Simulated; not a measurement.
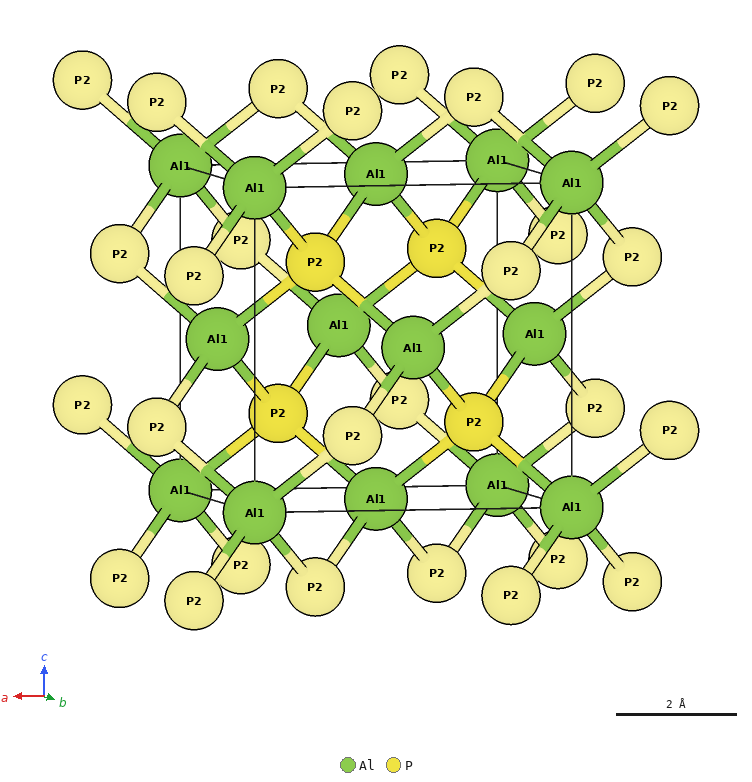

Figure 1. The input geometry of run A (ball-and-stick view of the cell 4 times as large as that of the calculation, set on its symmetry axes, seen at an oblique angle; neighbours outside the cell are drawn fainter; atoms are numbered from 1 in the order of the input).

## AlP: a changed input and its effect

System: AlP (F-43m, 2 atoms in the cell).
Method of run A: DFT r2SCAN+D3(BJ), scalar-relativistic, plane waves, PAW, no spin polarisation.

Text and figures count atoms from 1; the logs count them from 0 in places.

Input file, run A:
```yaml
crystal:
  lattice:
    - [0.0, 2.7202714449, 2.7202714449]
    - [2.7202714449, 0.0, 2.7202714449]
    - [2.7202714449, 2.7202714449, 0.0]
  atoms:
    - { symbol: Al, position: [0.0, 0.0, 0.0] }
    - { symbol: P, position: [0.25, 0.25, 0.25] }
basis:
  ecutwfc: 500
kpoints:
  mp_grid: { grid: [6, 6, 6] }
hamiltonian:
  xc: r2scan
  dispersion: d3bj
scf:
  occupations: { method: gaussian, width: 0.05 }
output:
  forces: true
  stress: true
  eigenvalues: true
```

Command:
```bash
dft run input.yaml --threads 1 --pin off --max-ram 2560MiB --backend cpu --events-out ev --progress --plain --runs-dir out
```

Hardware: 1 thread of Arm Neoverse N1, 54 GiB of memory available, shared host.

Output, shortened to warnings, some set-up lines, iterations and results (run A):
```
Warning: the engine holds no damping parameters fitted to this dispersion correction and functional, so the run takes those fitted to r2scan beside the three-body term, which d3bj leaves out (hamiltonian.dispersion, under Limitations)
Basis set: ecut = 500 eV, 965 PW (Γ), exchange–correlation on 120×120×120 points (64 copies of the dense FFT grid, shifted against one another)
Symmetry: 24 space group operations
k-points: 16 of 216 (time reversal used)
Initial density: superposition of atomic densities (neutral atoms: chi_scale 0, normalization atom), corrected by the library's trained network
[...]
SCF iter   1: F=—  HF=-1301.316432 eV  |F-HF|=—  |Δ(HF+E_count)|=         —  Δρ=2.91e-3  dr2=2.90e-3  dr2_τ=1.39e-2  ethr=1.77e-3  ⟨swp⟩=6.0  Hψ=1200  notcnv=0
SCF iter   2: F=—  HF=-1301.348813 eV  |F-HF|=—  |Δ(HF+E_count)|=   3.24e-2  Δρ=1.99e-3  dr2=1.30e-3  dr2_τ=1.88e-5  ethr=3.62e-5  ⟨swp⟩=2.6  Hψ=406  notcnv=0
SCF iter   3: F=—  HF=-1301.348925 eV  |F-HF|=—  |Δ(HF+E_count)|=   1.12e-4  Δρ=8.68e-4  dr2=5.23e-4  dr2_τ=5.70e-6  ethr=1.63e-5  ⟨swp⟩=2.1  Hψ=252  notcnv=0
SCF iter   4: F=—  HF=-1301.348862 eV  |F-HF|=—  |Δ(HF+E_count)|=   6.30e-5  Δρ=2.05e-4  dr2=2.55e-5  dr2_τ=2.43e-7  ethr=6.54e-6  ⟨swp⟩=2.6  Hψ=191  notcnv=0
SCF iter   5: F=—  HF=-1301.348868 eV  |F-HF|=—  |Δ(HF+E_count)|=   5.85e-6  Δρ=2.68e-5  dr2=1.63e-7  dr2_τ=9.96e-9  ethr=3.18e-7  ⟨swp⟩=2.2  Hψ=194  notcnv=0
SCF iter   6: F=-1301.348868 eV  HF=-1301.348868 eV  |F-HF|=1.50e-9  |Δ(HF+E_count)|=   8.86e-8  Δρ=2.14e-6  dr2=1.30e-9  dr2_τ=5.16e-11  ethr=1.25e-9  ⟨swp⟩=7.0  Hψ=784  …
SCF 1 converged in 6 iterations: F = -1301.348868 eV  dr2 = 1.30e-9
SCF converged after 6 iterations
Free energy (F): -1301.348868 eV
Harris-Foulkes:  -1301.348868 eV  (|F-HF|=1.50e-9)
Internal energy: -1301.348868 eV  (E = F + TS)
E sigma→0 (E₀):  -1301.348868 eV
Fermi energy:    5.935461 eV
--- Per-component energies (eV) ---
  E_band       = 2.939785
  E_kinetic    = 94.661703
  E_local      = -80.862586  (includes V_loc(G=0)·N_el)
  E_nonlocal   = 43.511464
  E_hartree    = 25.017992
  E_xc         = -95.951434
  E_vxc        = -97.063138  (∫ρ·V_xc dr)
  E_paw        = -1049.149992  (= ΣΔE_a)
  E_vpaw       = -11.426631  (= ΣTr[D̂ρ^β])
  E_aug_tail   = -0.000000  (compensation charges beyond the density's cutoff)
  E_vtau       = 4.082947  (kinetic-family band-sum trace: ∫τ·v_τ [+ j·A + Jᵃ·Aᵃ] dr)
  E_ewald      = -238.130741
  E_disp       = -0.294324  (pairwise vdW)
  E_core_change = -0.150950  (= ΣΔE_core)
  E_smearing   = -0.000000  (= −TS)
  E_closure    = -0.000000  (closes the sum)
  Σ components = -1301.348868   (vs F -1301.348868, Δ=0.00e0)
--- Forces (eV/Å), atoms counted from 1 ---
  atom   1  Al     0.00000000    -0.00000000    -0.00000000
  atom   2  P     -0.00000000     0.00000000     0.00000000
  max |Σ_I F_I| component: 7.40e-17 eV/Å
--- Stress (GPa, compression-positive) ---
        0.844398      -0.000000      -0.000000
        0.000000       0.844398       0.000000
       -0.000000       0.000000       0.844398
  P = ⅓ Tr σ = 0.8444 GPa (8.444 kbar)
```

For run B the input was changed thus:
```diff
-    - [0.0, 2.7202714449, 2.7202714449]
-    - [2.7202714449, 0.0, 2.7202714449]
-    - [2.7202714449, 2.7202714449, 0.0]
+    - [0.0, 2.6739400367, 2.6739400367]
+    - [2.6739400367, 0.0, 2.6739400367]
+    - [2.6739400367, 2.6739400367, 0.0]
```

What does this change do to the results?

With the same functional and potentials, run B lies 22.0 meV per atom higher. The gap on the mesh goes from 1.89 to 1.78 eV. The pressure goes from 0.84 to 6.35 GPa. The volume per atom goes from 20.13 to 19.12 Å³. The cell is scaled evenly with the atoms at fixed fractional positions, so −ΔP/Δ ln V estimates the bulk modulus midway between the two volumes: about 110 GPa. The number of SCF iterations is the same. The plane waves at Γ go from 965 to 941.

Output, shortened to warnings, some set-up lines, iterations and results (run B):
```
Warning: the engine holds no damping parameters fitted to this dispersion correction and functional, so the run takes those fitted to r2scan beside the three-body term, which d3bj leaves out (hamiltonian.dispersion, under Limitations)
Basis set: ecut = 500 eV, 941 PW (Γ), exchange–correlation on 120×120×120 points (64 copies of the dense FFT grid, shifted against one another)
Symmetry: 24 space group operations
k-points: 16 of 216 (time reversal used)
Initial density: superposition of atomic densities (neutral atoms: chi_scale 0, normalization atom), corrected by the library's trained network
[...]
SCF iter   1: F=—  HF=-1301.268105 eV  |F-HF|=—  |Δ(HF+E_count)|=         —  Δρ=2.99e-3  dr2=2.68e-3  dr2_τ=1.68e-2  ethr=1.77e-3  ⟨swp⟩=6.2  Hψ=1217  notcnv=0
SCF iter   2: F=—  HF=-1301.304843 eV  |F-HF|=—  |Δ(HF+E_count)|=   3.67e-2  Δρ=2.10e-3  dr2=1.30e-3  dr2_τ=2.00e-5  ethr=3.35e-5  ⟨swp⟩=2.8  Hψ=417  notcnv=0
SCF iter   3: F=—  HF=-1301.304939 eV  |F-HF|=—  |Δ(HF+E_count)|=   9.65e-5  Δρ=1.03e-3  dr2=6.10e-4  dr2_τ=6.36e-6  ethr=1.63e-5  ⟨swp⟩=2.0  Hψ=256  notcnv=0
SCF iter   4: F=—  HF=-1301.304933 eV  |F-HF|=—  |Δ(HF+E_count)|=   5.73e-6  Δρ=2.92e-4  dr2=4.37e-5  dr2_τ=2.70e-7  ethr=7.62e-6  ⟨swp⟩=2.2  Hψ=185  notcnv=0
SCF iter   5: F=—  HF=-1301.304941 eV  |F-HF|=—  |Δ(HF+E_count)|=   7.26e-6  Δρ=2.16e-5  dr2=2.09e-7  dr2_τ=4.92e-9  ethr=5.46e-7  ⟨swp⟩=2.2  Hψ=184  notcnv=0
SCF iter   6: F=-1301.304941 eV  HF=-1301.304941 eV  |F-HF|=5.73e-9  |Δ(HF+E_count)|=   1.40e-7  Δρ=5.43e-6  dr2=7.02e-9  dr2_τ=1.92e-10  ethr=1.25e-9  ⟨swp⟩=7.0  Hψ=783  …
SCF 1 converged in 6 iterations: F = -1301.304941 eV  dr2 = 7.02e-9
SCF converged after 6 iterations
Free energy (F): -1301.304941 eV
Harris-Foulkes:  -1301.304941 eV  (|F-HF|=5.73e-9)
Internal energy: -1301.304941 eV  (E = F + TS)
E sigma→0 (E₀):  -1301.304941 eV
Fermi energy:    6.398659 eV
--- Per-component energies (eV) ---
  E_band       = 6.006439
  E_kinetic    = 96.455799
  E_local      = -77.153258  (includes V_loc(G=0)·N_el)
  E_nonlocal   = 44.066503
  E_hartree    = 24.098155
  E_xc         = -96.691792
  E_vxc        = -98.054427  (∫ρ·V_xc dr)
  E_paw        = -1049.362712  (= ΣΔE_a)
  E_vpaw       = -11.609186  (= ΣTr[D̂ρ^β])
  E_aug_tail   = -0.000000  (compensation charges beyond the density's cutoff)
  E_vtau       = 4.104543  (kinetic-family band-sum trace: ∫τ·v_τ [+ j·A + Jᵃ·Aᵃ] dr)
  E_ewald      = -242.256836
  E_disp       = -0.309848  (pairwise vdW)
  E_core_change = -0.150950  (= ΣΔE_core)
  E_smearing   = -0.000000  (= −TS)
  E_closure    = 0.000000  (closes the sum)
  Σ components = -1301.304941   (vs F -1301.304941, Δ=0.00e0)
--- Forces (eV/Å), atoms counted from 1 ---
  atom   1  Al     0.00000000     0.00000000    -0.00000000
  atom   2  P     -0.00000000     0.00000000     0.00000000
  max |Σ_I F_I| component: 7.40e-17 eV/Å
--- Stress (GPa, compression-positive) ---
        6.346432      -0.000000      -0.000000
        0.000000       6.346432       0.000000
        0.000000       0.000000       6.346432
  P = ⅓ Tr σ = 6.3464 GPa (63.464 kbar)
```

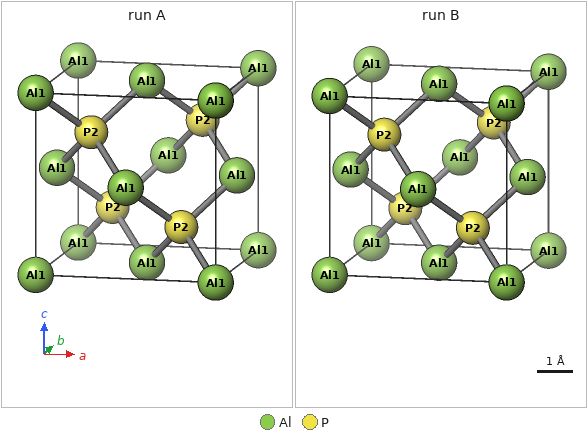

Figure 2. The two input geometries at one scale (ball-and-stick view of the cell 4 times as large as that of the calculation, set on its symmetry axes, seen slightly off an axis). The atoms keep their places relative to the cell (all moves are under 0.005 Å). The drawn cell changes as follows: a = b = c 5.441 → 5.348 Å (−1.7 %); the volume changes by −5.0 %. Among the contacts that change: Al1–P2 2.356 → 2.316 Å.

The two runs side by side:

```tsv
quantity	run A	run B
outcome	converged	converged
free energy per atom (eV)	−650.6744	−650.6525
gap on the mesh (eV)	1.89	1.78
pressure (GPa)	0.84	6.35
volume per atom (Å³)	20.13	19.12
largest force (eV/Å)	0.000	0.000
SCF iterations	6	6
irreducible k-points	16	16
plane waves at Γ	965	941
wall time (shared host)	3.9 s	3.8 s
```

For both runs: Warnings: the dispersion correction has no parameters fitted for this combination and takes those fitted for r2SCAN with other terms. For run B: The cell is under a pressure of 6.3 GPa at this level, so it is not at its volume of zero pressure.
